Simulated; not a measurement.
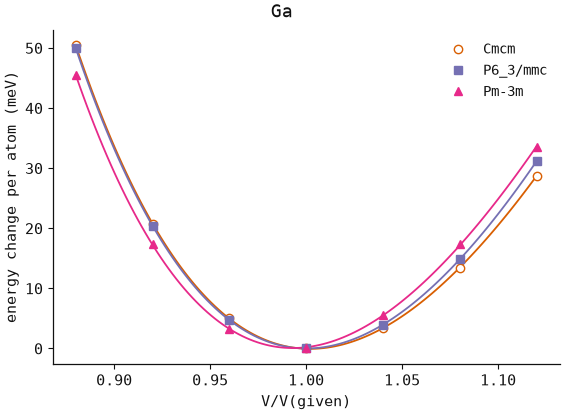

The plot gives the computed energy change per atom against V/V(given), with one curve for each structure, for Ga. Each energy curve has its own zero, so the curves don't rank the structures.

Method: plane-wave DFT, scalar-relativistic PAW made under PBE with cores redone for the functional, no dispersion; the given relaxed cell is scaled uniformly, energy at zero smearing counts from the unscaled cell, pressure at the given Fermi-Dirac smearing is positive in compression. Level: revPBE, no spin polarisation.

| setting | value |
| --- | --- |
| wave cutoff | 420 eV |
| smearing width | 0.1 eV |

Settings that differ: Cmcm: k mesh 13×13×11; P6_3/mmc: k mesh 13×13×4; Pm-3m: k mesh 13×13×13; V(given) differs: Cmcm 19.69 Å³/atom, P6_3/mmc 19.49 Å³/atom, Pm-3m 20.80 Å³/atom.

The numbers behind the figure:

Cmcm:
```csv
V/V(given),energy change per atom (meV)
0.88,50.47
0.92,20.72
0.96,4.99
1.00,0.00
1.04,3.38
1.08,13.40
1.12,28.72
```

P6_3/mmc:
```csv
V/V(given),energy change per atom (meV)
0.88,49.95
0.92,20.40
0.96,4.72
1.00,0.00
1.04,3.96
1.08,14.82
1.12,31.15
```

Pm-3m:
```csv
V/V(given),energy change per atom (meV)
0.88,45.43
0.92,17.43
0.96,3.22
1.00,0.00
1.04,5.49
1.08,17.38
1.12,33.50
```

Keep in mind: bonds stretch with the cell, so the curve is stiffer than the relaxed crystal (Cmcm).

Time and hardware: 21 timed runs behind this (revPBE equation of state) took 0.57 to 4.3 s of wall time each (median 3.6 s), on 2 threads of Arm Neoverse V2 (where recorded). Launch command of the longest: `dft run input.yaml --threads 2 --pin off --max-ram 5120MiB --backend cpu --events-out ev --progress --plain --runs-dir out`. Some hosts were shared, so the times are rough. The program was a development build.
